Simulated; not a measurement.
## Geometry relaxation of C (part 1 of 2)

The run: geometry relaxation of C (Pmmm, 1 atom in the cell). Method and program: DFT PBE, scalar-relativistic, plane waves, PAW, no spin polarisation.

The structure was made by a generator, so it may or may not be a known phase. Figures and captions count atoms from 1; the log counts them from 0 in places.

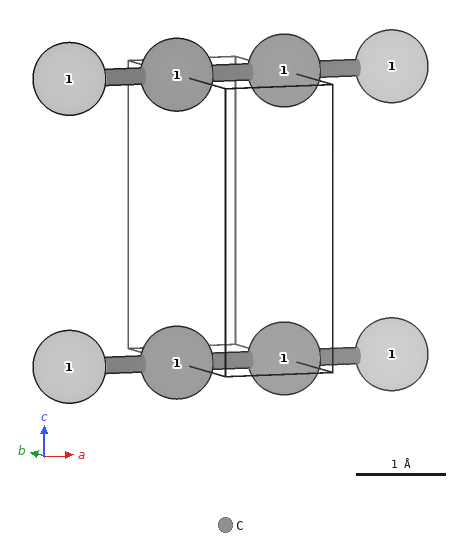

*The structure as given in the input (ball-and-stick view of the cell of the calculation, seen slightly off an axis; neighbours outside the cell are drawn fainter; atoms are numbered from 1 in the order of the input). An atom can appear more than once, as a periodic image.*

Near neighbours in the periodic cell (some may lie outside the picture): C has 2 C at 1.29 Å.

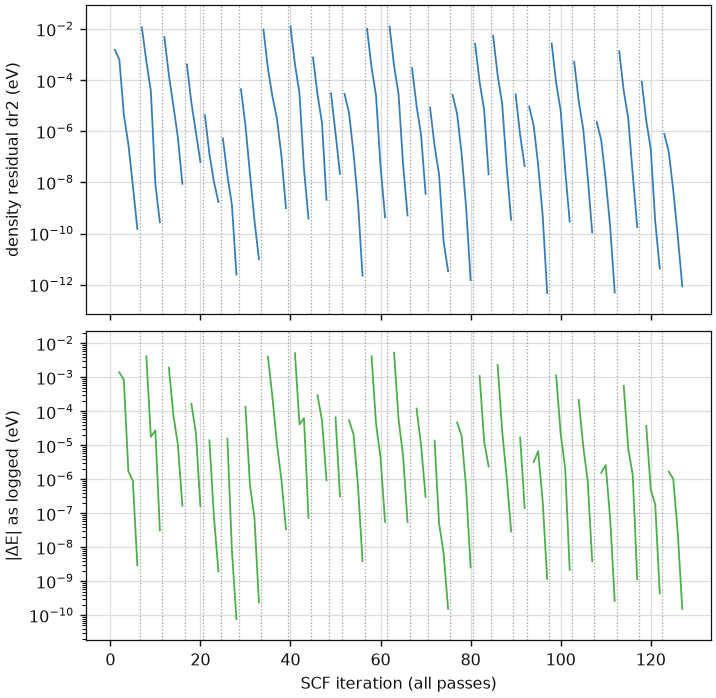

*Convergence of the self-consistent field: density residual dr2 and size of the energy change against the SCF iteration. The dotted lines part the SCF passes of the relaxation: geometry steps, rejected trials and re-solves on a re-selected basis.*

The 27 passes take 3 to 6 iterations each, 127 in all.

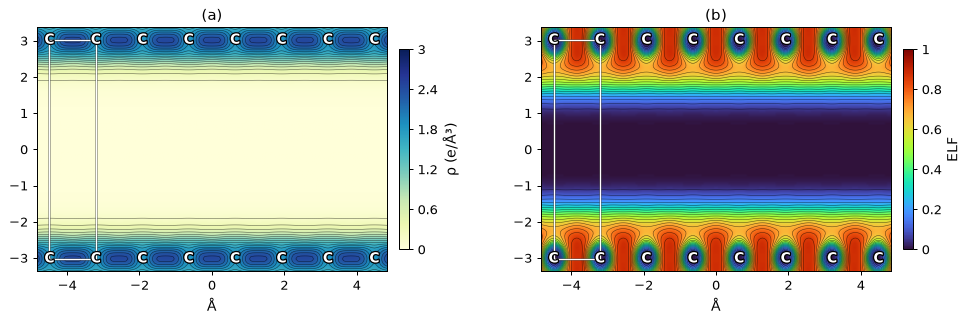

*(a) valence charge density (pseudo); (b) electron localisation function on the (110) plane of the conventional cell.*

The section cuts through C sites. C–C (1.28 Å): ρ at the midpoint is about 2.5 e/Å³, a local maximum along the line; the ELF peaks at about 0.90 between the atoms (inside overlapping PAW spheres, so only a guide) (a multiple bond by its length, whose ELF region spreads away from the axis). The density dies away to nearly zero in the voids. The plotted fields are those of the smooth pseudo-waves, so they aren't physical inside the PAW spheres.

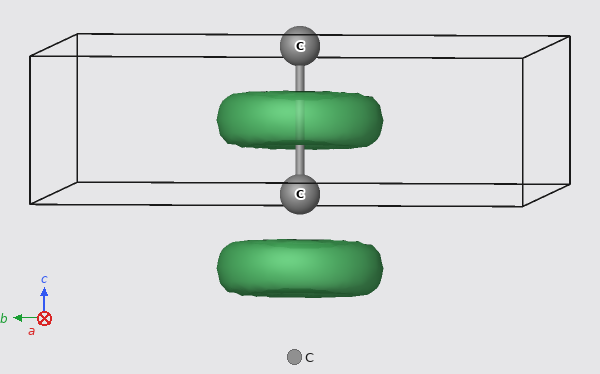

*Isosurface of the electron localisation function at 0.8 (green), seen at an oblique angle. Only the valence region is drawn (cores and ρ < 0.01 e/Å³ removed). Sticks mark near contacts. The outline is the cell set on symmetry axes.*

Profiles from the grid: C–C (1.28 Å): the ELF peaks at about 0.90 between the atoms (inside overlapping PAW spheres, so only a guide) (a double or triple bond).

The input and output of the run follow.

Input file:
```yaml
crystal:
  lattice:
    - [1.2863997475, 0.0, 0.0]
    - [0.0, 3.1825767309, 0.0]
    - [0.0, 0.0, 3.2563919204]
  atoms:
    - { symbol: C, position: [0.0, 0.5, 0.0] }
basis:
  ecutwfc: 420
kpoints:
  mp_grid: { grid: [42, 18, 18] }
hamiltonian:
  xc: pbe
scf:
  occupations: { method: gaussian, width: 0.1 }
output:
  forces: true
  stress: true
  eigenvalues: true
  write_density: true
  write_potential: true
  elf: true
  volumetric_format: npy
relax:
  adjacent_minimum: "off"
  f_tol: 0.01
  max_steps: 80
  cell: { stress_tol: 0.05 }
```

Launch command:
```bash
dft run input.yaml --threads 1 --pin off --max-ram 2560MiB --backend cpu --events-out ev --progress --plain --runs-dir out
```

Output:
```
Engine: dft, x86_64-unknown-linux-gnu
Pseudopotentials: kind: paw
Pseudopotential: C, paw, valence charge 4, recommended cutoff 420 eV (normal), C.paw
Functional definition: PBE
  parameter kappa = 0.804
  parameter beta = 0.06672455060314922
  exchange = pbe_x(kappa = kappa, mu = beta*pi^2/3)
  correlation = pbe_c(beta = beta)
Crystal: 1 atoms, lattice volume = 13.332 Å³
Basis set: ecut = 420 eV, 249 PW (Γ), exchange–correlation on 18×48×48 points (8 copies of the dense FFT grid, shifted against one another)
Bands: 6, of which v1, the nominal top of the filled ones, is band 2 counted from 1 (1 counted from 0)
Symmetry: 8 space group operations
Space group: Pmmm (ITA 47), of the structure as read, at distance tolerance 2.4e-5 Å
k-points: 2200 of 13608
Non-local potential: C, projectors of the file, l = 0: 2, l = 1: 2, l = 2: 1
PAW form: soft (Blöchl's): semilocal exchange-correlation on the pseudo side does not see the compensation charge
PAW one-centre angular grid: C, 110 points (default); XC on 64 Gauss nodes
Initial density: superposition of atomic densities (neutral atoms: chi_scale 0, normalization atom), corrected by the library's trained network
Initial wavefunctions: pseudopotential atomic-orbital guess
Functional: x = pbe(κ = 0.804, μ = 0.2195149727645171), c = pbe(β = 0.06672455060314922)
SCF iter   1: F=—  HF=-249.916819 eV  |F-HF|=—  |Δ(HF+E_count)|=         —  Δρ=5.10e-3  dr2=1.55e-3  ethr=1.77e-3  ⟨swp⟩=4.9  Hψ=111597  notcnv=0
preconditioner: auto → none  [metal: Δε(μ)=0.009 eV  Ē_g=21.141 eV  σ=0.100 eV  W_gap=0.05  n_scr=4 (ndim 8)  ℏωp=20.3 eV  f_vac=0.099  D(μ)=0.16/eV (n_scr^D=0)  sad-step TF]
SCF iter   2: F=—  HF=-249.918225 eV  |F-HF|=—  |Δ(HF+E_count)|=   1.41e-3  Δρ=3.06e-3  dr2=6.55e-4  ethr=3.87e-5  ⟨swp⟩=1.6  Hψ=32333  notcnv=0
SCF iter   3: F=—  HF=-249.919072 eV  |F-HF|=—  |Δ(HF+E_count)|=   8.46e-4  Δρ=2.94e-4  dr2=4.50e-6  ethr=1.64e-5  ⟨swp⟩=2.1  Hψ=19329  notcnv=0
SCF iter   4: F=—  HF=-249.919073 eV  |F-HF|=—  |Δ(HF+E_count)|=   1.76e-6  Δρ=7.55e-5  dr2=3.18e-7  ethr=1.13e-7  ⟨swp⟩=2.2  Hψ=16278  notcnv=0  defer=12
iter 5 did not close the SCF: its close was put off for the readings that it lacked (scf_convergence_deferred on its scf_iter line)
SCF iter   5: F=-249.919074 eV  HF=-249.919074 eV  |F-HF|=3.98e-9  |Δ(HF+E_count)|=   9.05e-7  Δρ=1.04e-5  dr2=7.65e-9  ethr=7.94e-9  ⟨swp⟩=2.1  Hψ=16569  notcnv=0  defer=12
SCF iter   6: F=-249.919074 eV  HF=-249.919074 eV  |F-HF|=3.67e-10  |Δ(HF+E_count)|=   2.94e-9  Δρ=1.72e-6  dr2=1.51e-10  ethr=1.91e-10  ⟨swp⟩=6.4  Hψ=68969  notcnv=0
SCF 1 converged in 6 iterations: F = -249.919074 eV  dr2 = 1.51e-10
  greatest PAW one-centre occupation: 0.692 electrons in one spin orbital (limit 2), on the C atom at site 0 (counted from 0), in its partial waves of l = 0
relax step   1: F+E_penalty+E_count = -249.91907429 eV  Δ(F+E_penalty+E_count) = +0.000e0 eV  max|allowed force component| = 0.000e0 eV/Å  Δτ_max = 0.0000 Å  P = +0.569 GPa  Ω = 13.332 Å³  (6 SCF iters, dr2 threshold 1.00e-7 eV, accepted)
Crystal: 1 atoms, lattice volume = 14.464 Å³
Basis set: ecut = 420 eV, 261 PW (Γ), exchange–correlation on 18×48×48 points (8 copies of the dense FFT grid, shifted against one another)
Initial density: handed on by an earlier stage of this run
Initial wavefunctions: those handed on with the density
iter 1 solved again at ethr=3.06e-4 eV; its pass at ethr=3.10e-3 eV (dr2=1.22e-2 eV) is discarded
SCF iter   1: F=—  HF=-249.937407 eV  |F-HF|=—  |Δ(HF+E_count)|=         —  Δρ=7.48e-3  dr2=1.17e-2  ethr=3.06e-4  ⟨swp⟩=1.0  Hψ=148240  notcnv=0
preconditioner: auto → none  [metal: Δε(μ)=0.010 eV  Ē_g=20.729 eV  σ=0.100 eV  W_gap=0.06  n_scr=4 (ndim 8)  ℏωp=19.5 eV  f_vac=0.141  D(μ)=0.25/eV (n_scr^D=0)]
SCF iter   2: F=—  HF=-249.933228 eV  |F-HF|=—  |Δ(HF+E_count)|=   4.18e-3  Δρ=2.20e-3  dr2=5.53e-4  ethr=2.93e-4  ⟨swp⟩=2.8  Hψ=22030  notcnv=0
SCF iter   3: F=—  HF=-249.933246 eV  |F-HF|=—  |Δ(HF+E_count)|=   1.79e-5  Δρ=8.28e-4  dr2=3.77e-5  ethr=1.38e-5  ⟨swp⟩=2.0  Hψ=17343  notcnv=0
SCF iter   4: F=—  HF=-249.933273 eV  |F-HF|=—  |Δ(HF+E_count)|=   2.77e-5  Δρ=1.56e-5  dr2=8.90e-9  ethr=2.50e-9  ⟨swp⟩=7.9  Hψ=97655  notcnv=0
SCF iter   5: F=-249.933273 eV  HF=-249.933273 eV  |F-HF|=1.27e-9  |Δ(HF+E_count)|=   3.17e-8  Δρ=2.60e-6  dr2=2.76e-10  ethr=2.22e-10  ⟨swp⟩=4.4  Hψ=51970  notcnv=0
SCF 2 converged in 5 iterations: F = -249.933273 eV  dr2 = 2.76e-10
  greatest PAW one-centre occupation: 0.693 electrons in one spin orbital (limit 2), on the C atom at site 0 (counted from 0), in its partial waves of l = 0
relax step   2: F+E_penalty+E_count = -249.93327332 eV  Δ(F+E_penalty+E_count) = -1.420e-2 eV  max|allowed force component| = 0.000e0 eV/Å  Δτ_max = 0.0000 Å  P = +0.654 GPa  Ω = 14.464 Å³  energy of the carried Pulay correction = -3.004e-3 eV  (5 SCF iters, dr2 threshold 1.00e-7 eV, accepted)
[... from here on the SCF iterations and repeated set-up lines of each step are left out, up to the last step ...]
SCF 3 converged in 5 iterations: F = -249.934886 eV  dr2 = 8.86e-9
relax step   3: F+E_penalty+E_count = -249.93488625 eV  Δ(F+E_penalty+E_count) = -1.613e-3 eV  max|allowed force component| = 0.000e0 eV/Å  Δτ_max = 0.0000 Å  P = +0.178 GPa  Ω = 15.198 Å³  energy of the carried Pulay correction = -4.828e-3 eV  (5 SCF iters, dr2 threshold 1.00e-7 eV, accepted)
SCF 4 converged in 4 iterations: F = -249.934564 eV  dr2 = 6.33e-8
relax step   4: F+E_penalty+E_count = -249.93456395 eV  Δ(F+E_penalty+E_count) = +3.223e-4 eV  max|allowed force component| = 0.000e0 eV/Å  Δτ_max = 0.0000 Å  P = +0.009 GPa  Ω = 15.417 Å³  energy of the carried Pulay correction = -5.353e-3 eV  (4 SCF iters, dr2 threshold 1.00e-7 eV, accepted)
SCF 5 converged in 4 iterations: F = -249.934520 eV  dr2 = 1.72e-9
relax step   5: F+E_penalty+E_count = -249.93451957 eV  Δ(F+E_penalty+E_count) = +4.438e-5 eV  max|allowed force component| = 0.000e0 eV/Å  Δτ_max = 0.0000 Å  P = -0.004 GPa  Ω = 15.437 Å³  energy of the carried Pulay correction = -5.401e-3 eV  (4 SCF iters, dr2 threshold 7.33e-9 eV, accepted)
SCF 6 converged in 4 iterations: F = -249.934506 eV  dr2 = 2.47e-12
relax step   6: F+E_penalty+E_count = -249.93450604 eV  Δ(F+E_penalty+E_count) = +1.353e-5 eV  max|allowed force component| = 0.000e0 eV/Å  Δτ_max = 0.0000 Å  P = -0.003 GPa  Ω = 15.444 Å³  energy of the carried Pulay correction = -5.417e-3 eV  (4 SCF iters, accepted)
SCF 7 converged in 5 iterations: F = -249.947411 eV  dr2 = 9.90e-12
relax step   7: F+E_penalty+E_count = -249.94741130 eV  Δ(F+E_penalty+E_count) = -1.291e-2 eV  max|allowed force component| = 0.000e0 eV/Å  Δτ_max = 0.0000 Å  P = +0.954 GPa  Ω = 15.444 Å³  stress off target by 1.30e0 GPa  SCF on the basis re-selected at this cell (its energy is not comparable with the rows above)  (5 SCF iters)
SCF 8 converged in 6 iterations: F = -249.951157 eV  dr2 = 9.88e-10
relax step   8: F+E_penalty+E_count = -249.95115675 eV  Δ(F+E_penalty+E_count) = -3.745e-3 eV  max|allowed force component| = 0.000e0 eV/Å  Δτ_max = 0.0000 Å  P = +0.393 GPa  Ω = 16.511 Å³  energy of the carried Pulay correction = -2.579e-3 eV  (6 SCF iters, dr2 threshold 1.00e-7 eV, accepted)
SCF 9 converged in 5 iterations: F = -249.950356 eV  dr2 = 3.83e-10
relax step   9: F+E_penalty+E_count = -249.95035606 eV  Δ(F+E_penalty+E_count) = +8.007e-4 eV  max|allowed force component| = 0.000e0 eV/Å  Δτ_max = 0.0000 Å  P = -0.159 GPa  Ω = 17.810 Å³  energy of the carried Pulay correction = -5.524e-3 eV  (5 SCF iters, dr2 threshold 1.00e-7 eV, accepted)
SCF 10 converged in 4 iterations: F = -249.951251 eV  dr2 = 2.08e-9
relax step  10: F+E_penalty+E_count = -249.95125114 eV  Δ(F+E_penalty+E_count) = -8.951e-4 eV  max|allowed force component| = 0.000e0 eV/Å  Δτ_max = 0.0000 Å  P = +0.223 GPa  Ω = 17.511 Å³  energy of the carried Pulay correction = -4.870e-3 eV  (4 SCF iters, dr2 threshold 1.00e-7 eV, accepted)
SCF 11 converged in 3 iterations: F = -249.951197 eV  dr2 = 2.16e-8
relax step  11: F+E_penalty+E_count = -249.95119748 eV  Δ(F+E_penalty+E_count) = +5.366e-5 eV  max|allowed force component| = 0.000e0 eV/Å  Δτ_max = 0.0000 Å  P = -0.005 GPa  Ω = 17.548 Å³  energy of the carried Pulay correction = -4.944e-3 eV  (3 SCF iters, dr2 threshold 1.00e-7 eV, accepted)
SCF 12 converged in 5 iterations: F = -249.961329 eV  dr2 = 2.21e-12
relax step  12: F+E_penalty+E_count = -249.96132891 eV  Δ(F+E_penalty+E_count) = -1.013e-2 eV  max|allowed force component| = 0.000e0 eV/Å  Δτ_max = 0.0000 Å  P = +0.657 GPa  Ω = 17.548 Å³  stress off target by 9.12e-1 GPa  SCF on the basis re-selected at this cell (its energy is not comparable with the rows above)  (5 SCF iters)
SCF 13 converged in 5 iterations: F = -249.963152 eV  dr2 = 4.30e-10
relax step  13: F+E_penalty+E_count = -249.96315223 eV  Δ(F+E_penalty+E_count) = -1.823e-3 eV  max|allowed force component| = 0.000e0 eV/Å  Δτ_max = 0.0000 Å  P = +0.420 GPa  Ω = 18.734 Å³  energy of the carried Pulay correction = -3.143e-3 eV  (5 SCF iters, dr2 threshold 1.00e-7 eV, accepted)
SCF 14 converged in 5 iterations: F = -249.959517 eV  dr2 = 5.09e-10
relax step  14: F+E_penalty+E_count = -249.95951662 eV  Δ(F+E_penalty+E_count) = +3.636e-3 eV  max|allowed force component| = 0.000e0 eV/Å  Δτ_max = 0.0000 Å  P = -0.020 GPa  Ω = 20.093 Å³  energy of the carried Pulay correction = -8.351e-3 eV  (5 SCF iters, dr2 threshold 1.00e-7 eV, accepted)
SCF 15 converged in 4 iterations: F = -249.960599 eV  dr2 = 3.57e-9
relax step  15: F+E_penalty+E_count = -249.96059917 eV  Δ(F+E_penalty+E_count) = -1.083e-3 eV  max|allowed force component| = 0.000e0 eV/Å  Δτ_max = 0.0000 Å  P = +0.019 GPa  Ω = 19.862 Å³  energy of the carried Pulay correction = -7.325e-3 eV  (4 SCF iters, dr2 threshold 4.60e-8 eV, accepted)
SCF 16 converged in 5 iterations: F = -249.960449 eV  dr2 = 3.35e-12
relax step  16: F+E_penalty+E_count = -249.96044908 eV  Δ(F+E_penalty+E_count) = +1.501e-4 eV  max|allowed force component| = 0.000e0 eV/Å  Δτ_max = 0.0000 Å  P = +0.006 GPa  Ω = 19.898 Å³  energy of the carried Pulay correction = -7.479e-3 eV  (5 SCF iters, accepted)
SCF 17 converged in 5 iterations: F = -249.970072 eV  dr2 = 1.50e-12
relax step  17: F+E_penalty+E_count = -249.97007179 eV  Δ(F+E_penalty+E_count) = -9.623e-3 eV  max|allowed force component| = 0.000e0 eV/Å  Δτ_max = 0.0000 Å  P = +0.175 GPa  Ω = 19.898 Å³  stress off target by 3.59e-1 GPa  SCF on the basis re-selected at this cell (its energy is not comparable with the rows above)  (5 SCF iters)
SCF 18 converged in 4 iterations: F = -249.969770 eV  dr2 = 2.08e-8
relax step  18: F+E_penalty+E_count = -249.96977021 eV  Δ(F+E_penalty+E_count) = +3.016e-4 eV  max|allowed force component| = 0.000e0 eV/Å  Δτ_max = 0.0000 Å  P = +0.256 GPa  Ω = 20.599 Å³  energy of the carried Pulay correction = -1.489e-3 eV  (4 SCF iters, dr2 threshold 1.00e-7 eV, accepted)
SCF 19 converged in 5 iterations: F = -249.967684 eV  dr2 = 3.44e-10
relax step  19: F+E_penalty+E_count = -249.96768425 eV  Δ(F+E_penalty+E_count) = +2.086e-3 eV  max|allowed force component| = 0.000e0 eV/Å  Δτ_max = 0.0000 Å  P = +0.064 GPa  Ω = 21.578 Å³  energy of the carried Pulay correction = -4.201e-3 eV  (5 SCF iters, dr2 threshold 1.00e-7 eV, accepted)
SCF 20 converged in 3 iterations: F = -249.967484 eV  dr2 = 4.35e-8
relax step  20: F+E_penalty+E_count = -249.96748435 eV  Δ(F+E_penalty+E_count) = +1.999e-4 eV  max|allowed force component| = 0.000e0 eV/Å  Δτ_max = 0.0000 Å  P = +0.007 GPa  Ω = 21.642 Å³  energy of the carried Pulay correction = -4.405e-3 eV  (3 SCF iters, dr2 threshold 7.22e-8 eV, accepted)
SCF 21 converged in 5 iterations: F = -249.972566 eV  dr2 = 4.73e-13
relax step  21: F+E_penalty+E_count = -249.97256612 eV  Δ(F+E_penalty+E_count) = -5.082e-3 eV  max|allowed force component| = 0.000e0 eV/Å  Δτ_max = 0.0000 Å  P = +0.056 GPa  Ω = 21.642 Å³  stress off target by 1.41e-1 GPa  SCF on the basis re-selected at this cell (its energy is not comparable with the rows above)  (5 SCF iters)
SCF 22 converged in 5 iterations: F = -249.971532 eV  dr2 = 2.94e-10
relax step  22: F+E_penalty+E_count = -249.97153193 eV  Δ(F+E_penalty+E_count) = +1.034e-3 eV  max|allowed force component| = 0.000e0 eV/Å  Δτ_max = 0.0000 Å  P = +0.008 GPa  Ω = 22.377 Å³  energy of the carried Pulay correction = -1.442e-3 eV  (5 SCF iters, dr2 threshold 5.00e-8 eV, accepted)
SCF 23 converged in 5 iterations: F = -249.970805 eV  dr2 = 1.10e-10
```

The PBE cell relaxation behind this took 19 min on one thread of Intel Xeon at 2.5 GHz (Skylake/Cascade Lake), with a peak memory of 0.77 GiB. The host was shared, so the time is rough. The program was a development build.
